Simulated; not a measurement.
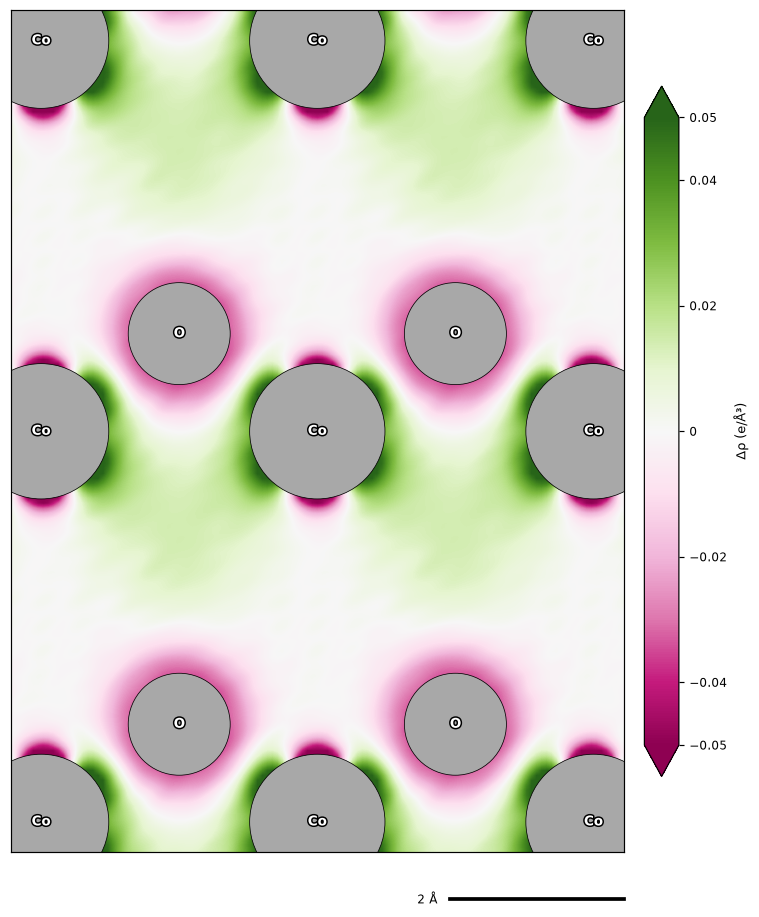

CoO. Difference of the valence pseudo-densities of two functionals at the same geometry, on the (101̄) plane of the calculation cell: one of PBE and r2SCAN less the other.

Both computed with an electronic-structure code (plane waves, PAW), on the same k-point mesh. Grey discs cover the atomic cores.

```xyz
2
Lattice="0.0000 2.2496 2.2496 2.2496 0.0000 2.2496 2.2496 2.2496 0.0000" Properties=species:S:1:pos:R:3 pbc="T T T"
Co    0.0000    0.0000    0.0000
O     1.1248    1.1248    1.1248
```

**Which was subtracted from which, and what does the map show?**

It is PBE less r2SCAN. Against r2SCAN, PBE gives more density around Co (+0.011 e/Å³ on average at 1.0 Å from the nucleus), less density around O (−0.024 e/Å³ on average at 0.7 Å from the nucleus), more density in the space between the atoms (+0.004 e/Å³ on average) and a change of +0.017 e/Å³ at the midpoint of Co–O.

Of two timed runs behind this (inputs of 2 atoms), the shorter took 31 s of wall time and the longer 82 s, on one thread (processor not recorded). The program was a development build.
